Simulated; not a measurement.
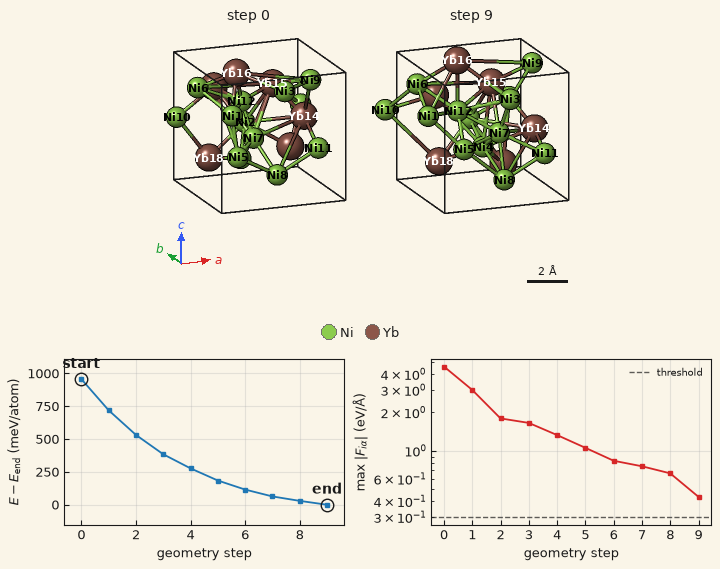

First and last geometry of a relaxation of an amorphous cell of composition YbNi2 (coarse preliminary run), with the history of the run. The picture is a ball-and-stick view of the cell of the calculation, seen slightly off an axis.

Level of theory: DFT PBEsol, scalar-relativistic, plane waves, PAW. (plane-wave cutoff 420 eV; k-point mesh 1 × 1 × 1; occupations gaussian; smearing width 0.1 eV; no spin polarisation; atoms relaxed in a fixed cell; force threshold 0.3 eV/Å; at most 10 steps)

Did the run converge, and what did it change?

The relaxation stopped without meeting its thresholds, so the last structure isn't shown to be converged. It used up its limit of 10 steps. The atom that moves furthest is a Ni atom (1.36 Å along [−3 1 0]). By element the largest moves are Ni 1.36 Å, Yb 1.07 Å. The cell doesn't change. Near-neighbour distances that change, for instance: Ni–Ni 5.450 → 3.047 Å, Ni–Ni 4.591 → 2.797 Å, Ni–Ni 4.155 → 2.421 Å, Ni–Yb 4.820 → 3.342 Å. New near contacts form, among them: Ni–Ni (3.18 → 2.29 Å), Ni–Ni (3.18 → 2.35 Å), Ni–Ni (3.35 → 2.30 Å), Ni–Ni (3.64 → 2.41 Å). Near contacts open, among them: Yb–Yb (2.33 → 3.41 Å). Among the angles between lasting bonds that change: Ni–Ni–Ni 127.4° → 70.6°, Ni–Ni–Ni 129.6° → 174.9°, Ni–Ni–Yb 164.4° → 121.4°. After 9 geometry steps the energy has fallen by 957 meV per atom. The largest force component goes from 4.6 to 0.43 eV/Å. The run took 30 s on 8 threads of Arm Neoverse V1, with other jobs on the host, peak memory 0.56 GiB.

```tsv
step	E − E(0), meV/atom	largest force component, eV/Å
0	0.00	4.5929
1	-237.56	3.0078
2	-425.24	1.7961
3	-572.59	1.6557
4	-680.10	1.3285
5	-772.69	1.0550
6	-841.64	0.8346
7	-893.96	0.7554
8	-927.75	0.6645
9	-957.16	0.4342
```

Limits of the set-up: the k-point mesh may be coarse for a cell with partly filled bands; the periodic images lie only 6.7 Å apart, so the values are limited by the cell's size; an element that often carries a moment was run without spin polarisation; 4f states are treated without a Hubbard U.
